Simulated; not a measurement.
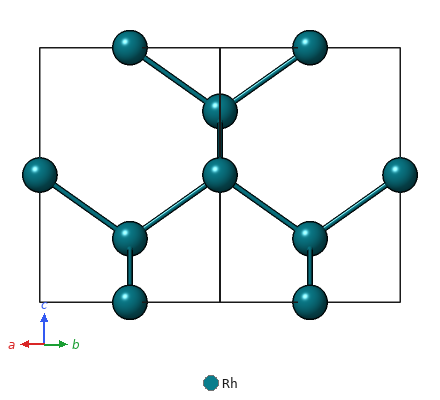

Rh (Fd-3m, No. 227): the end point of a relaxation with DFT, PBE, plane waves (420 eV) with PAW, scalar-relativistic; the starting structure was generated, so it need not be a known form of this composition.

```
Rh
1.0
     5.51402    0.00000    0.00000
     0.00000    5.51402    0.00000
     0.00000    0.00000    5.51402
Rh
8
Direct
  0.75000 0.75000 0.75000
  0.00000 0.50000 0.00000
  0.75000 0.25000 0.25000
  0.00000 0.00000 0.50000
  0.25000 0.75000 0.25000
  0.50000 0.50000 0.50000
  0.25000 0.25000 0.75000
  0.50000 0.00000 0.00000
```

What will a map of the projected electrostatic potential along [110] show? Computed as the sum of neutral-atom potentials (tabulated electron scattering factors, B = 0.5 Å²) projected along the beam and smoothed by 0.25 Å; brighter is more positive.

The columns repeat on a centred rectangular net of 3.90 × 5.51 Å (plane group c2mm). All columns are alike (Rh). The shortest distance between visible columns is 1.38 Å in projection. Along the beam the structure repeats every 3.90 Å (by the cell; the image doesn't show it).

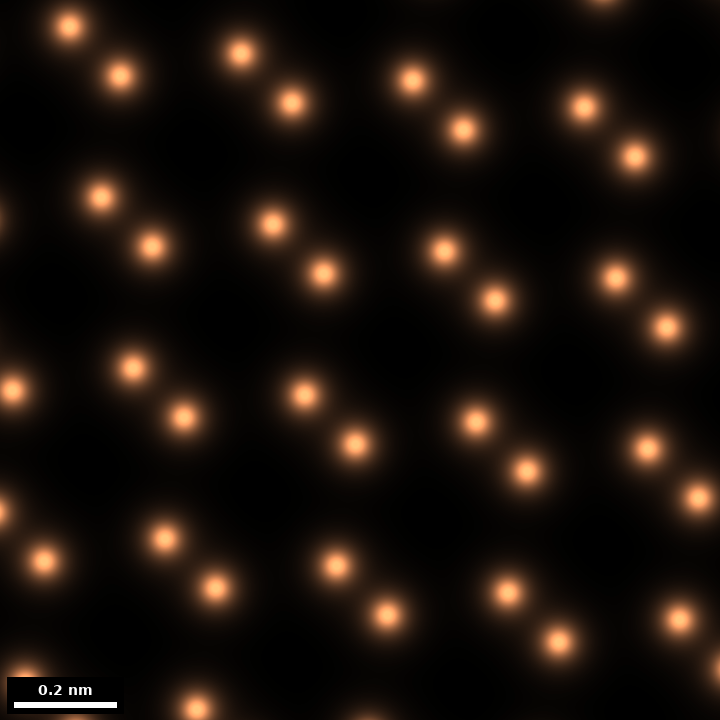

The simulated image.

What mean inner potential do neutral atoms give for this crystal?

About 21 V (the sum of the forward scattering factors over the cell volume; bonding usually lowers the true value).

A run of the PBE relaxation behind this (2 atoms in its input) needed 4.8 s of wall time on 2 threads of AMD EPYC 9R45 (Zen 5), with a peak memory of 0.42 GiB. Command: `dft run input.yaml --threads 2 --pin off --max-ram 6144MiB --backend cpu --events-out ev --progress --plain --runs-dir out`. The host was shared, so the time is rough. The program was a development build.
